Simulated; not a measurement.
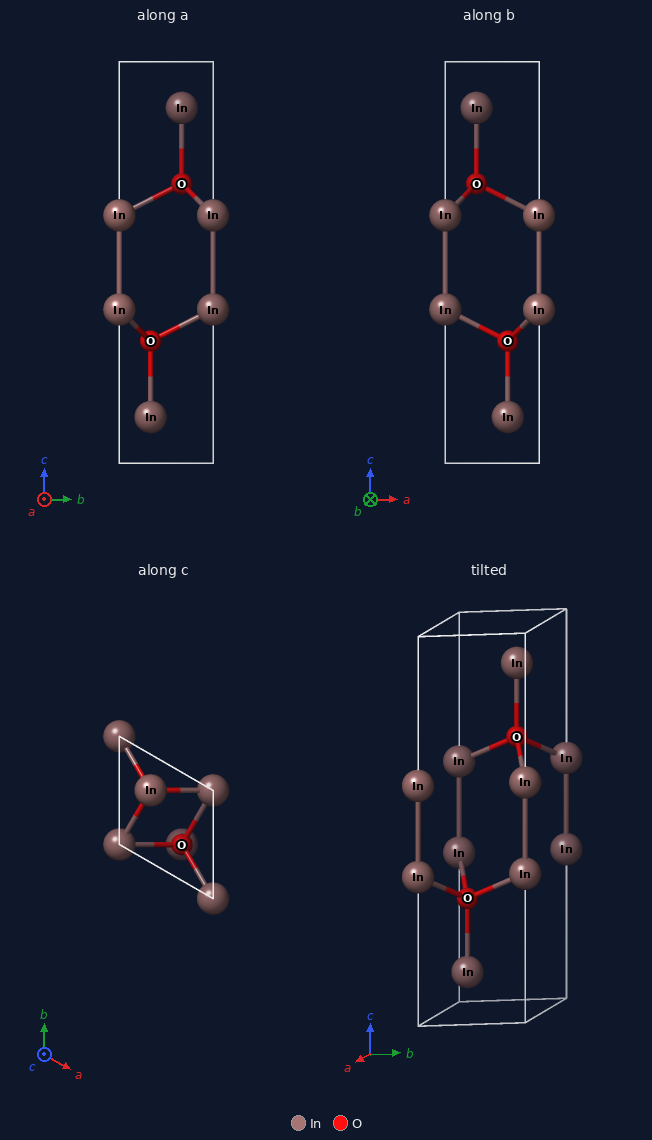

An orthographic ball-and-stick view of the structure, along the a axis, along the b axis, along the c axis and slightly off an axis. Lines trace the edges of the conventional unit cell.

Lattice parameters: a = 3.3338 Å, b = 3.3338 Å, c = 12.3846 Å, α = 90.000°, β = 90.000°, γ = 120.000°.

Write down what is shown as a CIF in P1 with every atom of the cell, with free fractional coordinates to two decimals.

Answer.
```cif
data_structure
_symmetry_space_group_name_H-M 'P 1'
_symmetry_Int_Tables_number 1
_cell_length_a 3.3338
_cell_length_b 3.3338
_cell_length_c 12.3846
_cell_angle_alpha 90.000
_cell_angle_beta 90.000
_cell_angle_gamma 120.000
_cell_volume 119.20
loop_
_atom_site_label
_atom_site_type_symbol
_atom_site_fract_x
_atom_site_fract_y
_atom_site_fract_z
_atom_site_occupancy
In1 In 0.00 0.00 0.38 1
In2 In 0.00 0.00 0.62 1
In3 In 0.6667 0.3333 0.12 1
In4 In 0.3333 0.6667 0.88 1
O1 O 0.6667 0.3333 0.30 1
O2 O 0.3333 0.6667 0.70 1
```

The structure comes from a structure type filled with these elements by a generator (whether the compound takes this form wasn't checked). It was relaxed at fixed volume with the program, DFT LDA, scalar-relativistic, plane waves, PAW.

Run time: the LDA fixed-volume relaxation behind this (6 atoms in its input) took 40 s (wall time) on 2 threads of Intel Xeon 6975P-C (Granite Rapids), with a peak memory of 0.62 GiB. Launch command: `dft run input.yaml --threads 2 --pin off --max-ram 7168MiB --backend cpu --events-out ev --progress --plain --runs-dir out`. The host was shared with other jobs. The program was a development build.
